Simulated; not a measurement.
System: zincblende BAs, space group F-43m, 2 atoms in the primitive cell, relaxed with r2SCAN; unstrained, cubic a = 4.784 Å. The cell is strained along z with the other two lengths held; symmetry fixes the atoms. Points keep the names of the unstrained cell; those that the strain makes unlike carry their directions on the cubic axes x, y, z. Method: PBE, built-in PAW set, no spin polarisation, no spin-orbit coupling, 10×10×10 k mesh, 420 eV cutoff.

At 0 % the lowest conduction levels at the points plotted lie 1.44 eV (X [001]), 1.44 eV (X [100]/[010]) and 3.28 eV (Γ) above the valence top at Γ.

How does each level move from −2.22 % to +1.5 %?

X [001] rises by 0.43 eV, X [100]/[010] goes from 1.36 through a maximum of 1.44 eV near 0 % to 1.36 eV and Γ goes from 3.07 through a maximum of 3.28 eV near 0 % to 3.18 eV. Unstrained, the X points are equivalent. At −2.22 % the lowest conduction level is 1.10 eV at X [001] and 1.36 eV at X [100]/[010] above the valence top, a splitting of 0.26 eV, or 118 meV for each 1 % of strain on average.

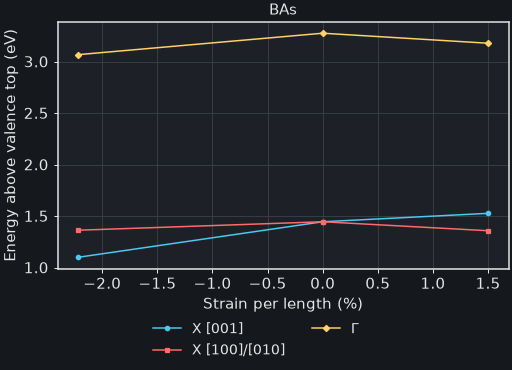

Lowest conduction level at each named k point, counted from the valence-band top at Γ.

```
 strain  X [001] (eV)  X [100]/[010] (eV)  Γ (eV)
−2.22 %          1.10                1.36    3.07
    0 %          1.44                1.44    3.28
 +1.5 %          1.53                1.36    3.18
```

The smallest gap over all k points computed is 0.83, 1.19 and 1.09 eV in turn; it lies up to 0.27 eV under the lowest value plotted. The strain splits the threefold valence top at Γ, and levels count from its highest part. Spin-orbit coupling is left out, which matters for As. LDA, GGA and most meta-GGA functionals understate gaps.

Timing: 3 timed runs behind this (PBE single point; inputs of 2 atoms) needed 0.72 to 5 s of wall time each, on 2 to 4 threads (processor not recorded). Launch command of the longest: `dft run input.yaml --threads 4 --pin off --max-ram 3686MiB --backend cpu --events-out ev --progress --plain --runs-dir out`. The program was a development build.
